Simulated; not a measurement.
# Geometry relaxation of BN (part 3 of 3)

Continued. System: BN (P6₃/mmc, 4 atoms in the cell). Method: DFT, PBEsol, plane waves, PAW, no spin polarisation; cutoff 420 eV, 9×9×6 k-mesh, Fermi–Dirac smearing of 0.03 eV. The structure was built on a prototype by a generator.

Geometry of the input (Å; fractional positions):
```
2.5265  0.0000  0.0000
-1.2633  2.1880  0.0000
0.0000  0.0000  3.1580
B  0.3333  0.6667  0.2500
B  0.6667  0.3333  0.7500
N  0.6667  0.3333  0.2500
N  0.3333  0.6667  0.7500
```

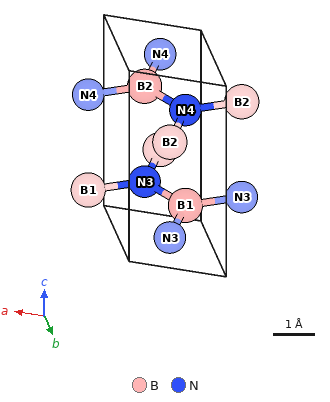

**Figure 1.** The geometry at step 24 of the log (ball-and-stick view of the cell of the calculation, seen at an oblique angle; neighbours outside the cell are drawn fainter; atoms are numbered from 1 in the order of the input).

### File rho_z.tsv
```
# z_ang	rho[e/angstrom^3]
# format = dft-planar-average/11
# lattice	2.504357149	-0.000000000	0.000000000
# lattice	-1.252178574	2.168836911	0.000000000
# lattice	0.000000000	0.000000000	7.022876684
# sites	4
# site	5	0.000000000	1.445891274	1.755719171
# site	5	1.252178574	0.722945637	5.267157513
# site	7	1.252178574	0.722945637	1.755719171
# site	7	0.000000000	1.445891274	5.267157513
0.000000	2.243683e-2
0.146310	2.516542e-2
0.292620	3.398663e-2
0.438930	5.125428e-2
0.585240	8.144622e-2
0.731550	1.314583e-1
0.877860	2.115047e-1
1.024170	3.362089e-1
1.170479	5.209578e-1
1.316789	7.658618e-1
1.463099	1.021447e0
1.609409	1.206760e0
1.755719	1.272297e0
1.902029	1.206760e0
2.048339	1.021447e0
2.194649	7.658618e-1
2.340959	5.209578e-1
2.487269	3.362089e-1
2.633579	2.115047e-1
2.779889	1.314583e-1
2.926199	8.144622e-2
3.072509	5.125428e-2
3.218818	3.398663e-2
3.365128	2.516542e-2
3.511438	2.243683e-2
3.657748	2.516542e-2
3.804058	3.398663e-2
3.950368	5.125428e-2
4.096678	8.144622e-2
4.242988	1.314583e-1
4.389298	2.115047e-1
4.535608	3.362089e-1
4.681918	5.209578e-1
4.828228	7.658618e-1
4.974538	1.021447e0
5.120848	1.206760e0
5.267158	1.272297e0
5.413467	1.206760e0
5.559777	1.021447e0
5.706087	7.658618e-1
5.852397	5.209578e-1
5.998707	3.362089e-1
6.145017	2.115047e-1
6.291327	1.314583e-1
6.437637	8.144622e-2
6.583947	5.125428e-2
6.730257	3.398663e-2
6.876567	2.516542e-2
```

### Trajectory as extended XYZ (Å, eV, eV/Å), 18 of the 45 frames kept, from step=1 to step=45
```
4
Lattice="2.5265 0.0000 0.0000 -1.2633 2.1880 0.0000 0.0000 0.0000 3.1580" Properties=species:S:1:pos:R:3:forces:R:3 step=1 energy=-1059.88804 pressure_GPa=203.10
B     0.0000    1.4587    0.7895    0.0000   0.0000   0.0000
B     1.2633    0.7293    2.3685    0.0000   0.0000   0.0000
N     1.2633    0.7293    0.7895    0.0000   0.0000   0.0000
N     0.0000    1.4587    2.3685    0.0000   0.0000   0.0000
4
Lattice="2.6214 0.0000 0.0000 -1.3107 2.2702 0.0000 0.0000 0.0000 3.6182" Properties=species:S:1:pos:R:3:forces:R:3 step=4 energy=-1063.80061 pressure_GPa=40.50
B     0.0000    1.5135    0.9045    0.0000   0.0000   0.0000
B     1.3107    0.7567    2.7136    0.0000   0.0000   0.0000
N     1.3107    0.7567    0.9045    0.0000   0.0000   0.0000
N     0.0000    1.5135    2.7136    0.0000   0.0000   0.0000
4
Lattice="2.5683 0.0000 0.0000 -1.2841 2.2242 0.0000 0.0000 0.0000 3.9299" Properties=species:S:1:pos:R:3:forces:R:3 step=6 energy=-1064.72254 pressure_GPa=24.58
B     0.0000    1.4828    0.9825    0.0000   0.0000   0.0000
B     1.2841    0.7414    2.9475    0.0000   0.0000   0.0000
N     1.2841    0.7414    0.9825    0.0000   0.0000   0.0000
N     0.0000    1.4828    2.9475    0.0000   0.0000   0.0000
4
Lattice="2.5240 0.0000 0.0000 -1.2620 2.1859 0.0000 0.0000 0.0000 4.4002" Properties=species:S:1:pos:R:3:forces:R:3 step=9 energy=-1065.25352 pressure_GPa=0.91
B     0.0000    1.4572    1.1001    0.0000   0.0000   0.0000
B     1.2620    0.7286    3.3002    0.0000   0.0000   0.0000
N     1.2620    0.7286    1.1001    0.0000   0.0000   0.0000
N     0.0000    1.4572    3.3002    0.0000   0.0000   0.0000
4
Lattice="2.5231 0.0000 0.0000 -1.2615 2.1850 0.0000 0.0000 0.0000 4.4174" Properties=species:S:1:pos:R:3:forces:R:3 step=11 energy=-1065.25378 pressure_GPa=-0.02
B     0.0000    1.4567    1.1043    0.0000   0.0000   0.0000
B     1.2615    0.7283    3.3130    0.0000   0.0000   0.0000
N     1.2615    0.7283    1.1043    0.0000   0.0000   0.0000
N     0.0000    1.4567    3.3130    0.0000   0.0000   0.0000
4
Lattice="2.5194 0.0000 0.0000 -1.2597 2.1819 0.0000 0.0000 0.0000 4.7298" Properties=species:S:1:pos:R:3:forces:R:3 step=14 energy=-1066.68545 pressure_GPa=13.42
B     0.0000    1.4546    1.1824    0.0000   0.0000   0.0000
B     1.2597    0.7273    3.5473    0.0000   0.0000   0.0000
N     1.2597    0.7273    1.1824    0.0000   0.0000   0.0000
N     0.0000    1.4546    3.5473    0.0000   0.0000   0.0000
4
Lattice="2.5105 0.0000 0.0000 -1.2553 2.1742 0.0000 0.0000 0.0000 5.1958" Properties=species:S:1:pos:R:3:forces:R:3 step=17 energy=-1067.06087 pressure_GPa=4.44
B     0.0000    1.4495    1.2989    0.0000   0.0000   0.0000
B     1.2553    0.7247    3.8968    0.0000   0.0000   0.0000
N     1.2553    0.7247    1.2989    0.0000   0.0000   0.0000
N     0.0000    1.4495    3.8968    0.0000   0.0000   0.0000
4
Lattice="2.5051 0.0000 0.0000 -1.2525 2.1695 0.0000 0.0000 0.0000 5.4676" Properties=species:S:1:pos:R:3:forces:R:3 step=19 energy=-1067.10687 pressure_GPa=0.21
B     0.0000    1.4463    1.3669    0.0000   0.0000   0.0000
B     1.2525    0.7232    4.1007    0.0000   0.0000   0.0000
N     1.2525    0.7232    1.3669    0.0000   0.0000   0.0000
N     0.0000    1.4463    4.1007    0.0000   0.0000   0.0000
4
Lattice="2.5056 0.0000 0.0000 -1.2528 2.1699 0.0000 0.0000 0.0000 5.4686" Properties=species:S:1:pos:R:3:forces:R:3 step=22 energy=-1067.33145 pressure_GPa=5.45
B     0.0000    1.4466    1.3671    0.0000   0.0000   0.0000
B     1.2528    0.7233    4.1014    0.0000   0.0000   0.0000
N     1.2528    0.7233    1.3671    0.0000   0.0000   0.0000
N     0.0000    1.4466    4.1014    0.0000   0.0000   0.0000
4
Lattice="2.5059 0.0000 0.0000 -1.2529 2.1702 0.0000 0.0000 0.0000 5.7804" Properties=species:S:1:pos:R:3:forces:R:3 step=24 energy=-1067.43134 pressure_GPa=2.55
B     0.0000    1.4468    1.4451    0.0000   0.0000   0.0000
B     1.2529    0.7234    4.3353    0.0000   0.0000   0.0000
N     1.2529    0.7234    1.4451    0.0000   0.0000   0.0000
N     0.0000    1.4468    4.3353    0.0000   0.0000   0.0000
4
Lattice="2.5054 0.0000 0.0000 -1.2527 2.1697 0.0000 0.0000 0.0000 6.2001" Properties=species:S:1:pos:R:3:forces:R:3 step=27 energy=-1067.46028 pressure_GPa=-0.04
B     0.0000    1.4465    1.5500    0.0000   0.0000   0.0000
B     1.2527    0.7232    4.6501    0.0000   0.0000   0.0000
N     1.2527    0.7232    1.5500    0.0000   0.0000   0.0000
N     0.0000    1.4465    4.6501    0.0000   0.0000   0.0000
4
Lattice="2.5050 0.0000 0.0000 -1.2525 2.1694 0.0000 0.0000 0.0000 6.3580" Properties=species:S:1:pos:R:3:forces:R:3 step=29 energy=-1067.53460 pressure_GPa=0.64
B     0.0000    1.4463    1.5895    0.0000   0.0000   0.0000
B     1.2525    0.7231    4.7685    0.0000   0.0000   0.0000
N     1.2525    0.7231    1.5895    0.0000   0.0000   0.0000
N     0.0000    1.4463    4.7685    0.0000   0.0000   0.0000
4
Lattice="2.5048 0.0000 0.0000 -1.2524 2.1692 0.0000 0.0000 0.0000 6.6272" Properties=species:S:1:pos:R:3:forces:R:3 step=32 energy=-1067.53484 pressure_GPa=-0.00
B     0.0000    1.4461    1.6568    0.0000   0.0000   0.0000
B     1.2524    0.7231    4.9704    0.0000   0.0000   0.0000
N     1.2524    0.7231    1.6568    0.0000   0.0000   0.0000
N     0.0000    1.4461    4.9704    0.0000   0.0000   0.0000
4
Lattice="2.5045 0.0000 0.0000 -1.2523 2.1690 0.0000 0.0000 0.0000 6.8385" Properties=species:S:1:pos:R:3:forces:R:3 step=35 energy=-1067.55138 pressure_GPa=0.01
B     0.0000    1.4460    1.7096    0.0000   0.0000   0.0000
B     1.2523    0.7230    5.1289    0.0000   0.0000   0.0000
N     1.2523    0.7230    1.7096    0.0000   0.0000   0.0000
N     0.0000    1.4460    5.1289    0.0000   0.0000   0.0000
4
Lattice="2.5045 0.0000 0.0000 -1.2523 2.1690 0.0000 0.0000 0.0000 6.8430" Properties=species:S:1:pos:R:3:forces:R:3 step=37 energy=-1067.55771 pressure_GPa=0.09
B     0.0000    1.4460    1.7107    0.0000   0.0000   0.0000
B     1.2523    0.7230    5.1322    0.0000   0.0000   0.0000
N     1.2523    0.7230    1.7107    0.0000   0.0000   0.0000
N     0.0000    1.4460    5.1322    0.0000   0.0000   0.0000
4
Lattice="2.5044 0.0000 0.0000 -1.2522 2.1689 0.0000 0.0000 0.0000 6.9489" Properties=species:S:1:pos:R:3:forces:R:3 step=40 energy=-1067.55868 pressure_GPa=0.04
B     0.0000    1.4459    1.7372    0.0000   0.0000   0.0000
B     1.2522    0.7230    5.2117    0.0000   0.0000   0.0000
N     1.2522    0.7230    1.7372    0.0000   0.0000   0.0000
N     0.0000    1.4459    5.2117    0.0000   0.0000   0.0000
4
Lattice="2.5044 0.0000 0.0000 -1.2522 2.1688 0.0000 0.0000 0.0000 7.0010" Properties=species:S:1:pos:R:3:forces:R:3 step=42 energy=-1067.55763 pressure_GPa=0.00
B     0.0000    1.4459    1.7503    0.0000   0.0000   0.0000
B     1.2522    0.7229    5.2508    0.0000   0.0000   0.0000
N     1.2522    0.7229    1.7503    0.0000   0.0000   0.0000
N     0.0000    1.4459    5.2508    0.0000   0.0000   0.0000
4
Lattice="2.5044 0.0000 0.0000 -1.2522 2.1688 0.0000 0.0000 0.0000 7.0229" Properties=species:S:1:pos:R:3:forces:R:3 step=45 energy=-1067.55878 pressure_GPa=0.01
B     0.0000    1.4459    1.7557    0.0000   0.0000   0.0000
B     1.2522    0.7229    5.2672    0.0000   0.0000   0.0000
N     1.2522    0.7229    1.7557    0.0000   0.0000   0.0000
N     0.0000    1.4459    5.2672    0.0000   0.0000   0.0000
```

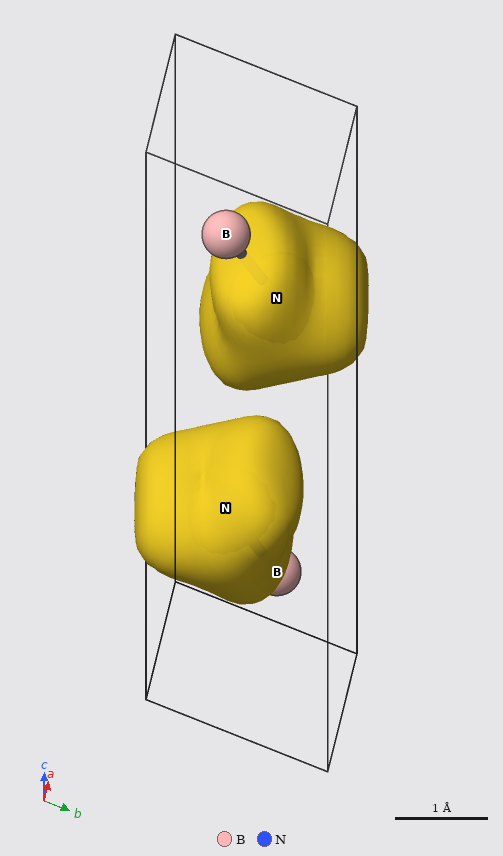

**Figure 2.** Isosurface of the ELF at 0.7 (yellow), seen at an oblique angle. Core shells and regions of very low density are left out. Sticks mark near contacts. The outline is the cell set on symmetry axes. Profiles from the grid: B–N (1.45 Å): the ELF peaks at about 0.95 between the atoms (a shared but strongly polarised pair). The fields are those of the smooth PAW valence density.

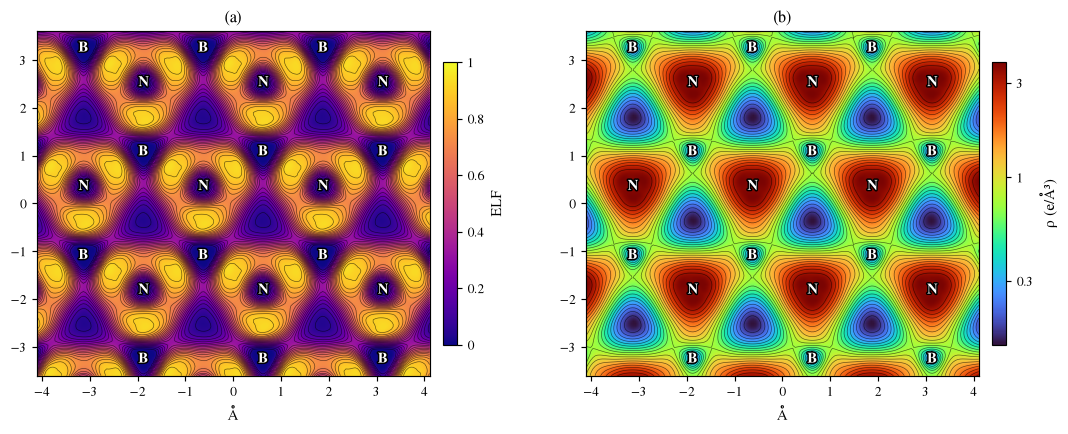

**Figure 3.** (a) electron localisation function; (b) valence charge density (pseudo) on the (001) plane of the conventional cell. The section cuts through B and N sites. B–N (1.45 Å): ρ at the midpoint is about 1.8 e/Å³; the ELF peaks at about 0.95 between the atoms (a shared but strongly polarised pair). Away from the nuclei the density in this plane falls to 0.14 e/Å³ at its lowest.

Timing: the PBEsol relaxation behind this (4 atoms in its input) needed 31 s of wall time on 2 threads of Arm Neoverse V1, with a peak memory of 0.31 GiB. The command was `dft run input.yaml --threads 2 --pin off --max-ram 2211MiB --backend cpu --events-out ev --progress --plain --runs-dir out`. The host was shared, and the program was a development build.
